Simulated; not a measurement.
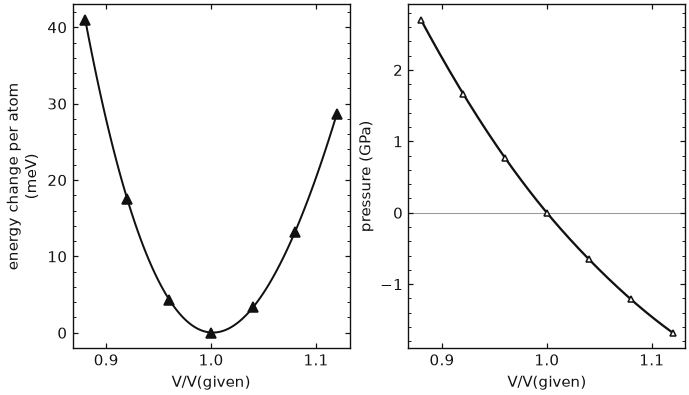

The picture above shows the energy change per atom and pressure against V/V(given) for Ca, space group Im-3m (No. 229).

Cell as given: a = 3.830 Å, b = 3.830 Å, c = 3.830 Å, α = 109.47°, β = 109.47°, γ = 109.47°; 1 atom.

Calculation: plane-wave DFT, scalar-relativistic PAW made under PBE with cores redone for the functional, no dispersion; the given relaxed cell is scaled uniformly, energy at zero smearing counts from the unscaled cell, pressure at the given Fermi-Dirac smearing is positive in compression. Level: r2SCAN, no spin polarisation.

wave cutoff 500 eV; smearing width 0.1 eV; k mesh 11×11×11.

V(given) is 43.24 Å³/atom.

The numbers behind the figure:

```json
{"V/V(given)": "0.88", "energy change per atom (meV)": "40.95", "pressure (GPa)": "2.70"}
{"V/V(given)": "0.92", "energy change per atom (meV)": "17.55", "pressure (GPa)": "1.67"}
{"V/V(given)": "0.96", "energy change per atom (meV)": "4.33", "pressure (GPa)": "0.77"}
{"V/V(given)": "1.00", "energy change per atom (meV)": "0.00", "pressure (GPa)": "0.00"}
{"V/V(given)": "1.04", "energy change per atom (meV)": "3.35", "pressure (GPa)": "-0.65"}
{"V/V(given)": "1.08", "energy change per atom (meV)": "13.25", "pressure (GPa)": "-1.21"}
{"V/V(given)": "1.12", "energy change per atom (meV)": "28.71", "pressure (GPa)": "-1.68"}
```

Run times: 7 timed runs behind this (r2SCAN equation of state) took 3.2 to 6.7 s of wall time each (median 5.7 s), on one thread of Intel Xeon Platinum 8259CL (Skylake/Cascade Lake). Launch command: `dft run input.yaml --threads 1 --pin off --max-ram 3584MiB --backend cpu --events-out ev --progress --plain --runs-dir out`. The hosts were shared, and the program was a development build.
